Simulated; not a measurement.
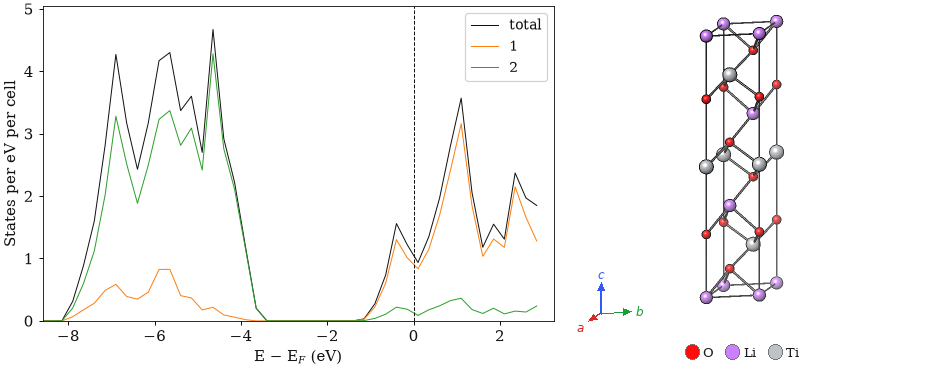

Density of states, beside the structure. Energies are counted from the Fermi level. The partial curves are projected on Löwdin-orthogonalised atomic shells.

The material is LiTiO2, space group R-3m (No. 166), 4 atoms in the cell, a structure borrowed from another compound.

Level of theory: DFT with PBE, PAW plane waves, spin-orbit coupling, Ueff = 1.28 eV on Ti d, 7×7×7 k mesh, 420 eV cutoff.

Q: The numbered curves are projections. Which is which? The candidates: O 2p, Ti 3d.

A: 1 is Ti 3d; 2 is O 2p.

Q: What is the density of states at the Fermi level?

A: It is a metal. The density of states at the Fermi level is about 1.1 per eV and cell (mean within 0.25 eV), or 0.27 per atom.

The run is magnetic, with a net spin moment of 1.0 μB a cell, so time reversal doesn't pair the spinor levels. The structure was built from a prototype or by substitution, so it need not be a known phase. The atoms aren't at rest in this cell (largest force 0.7 eV/Å), so the relaxed material can differ.

Run time: the run behind this (4 atoms in its input) took 50 s of wall time on 2 threads (processor not recorded). The program was a development build.
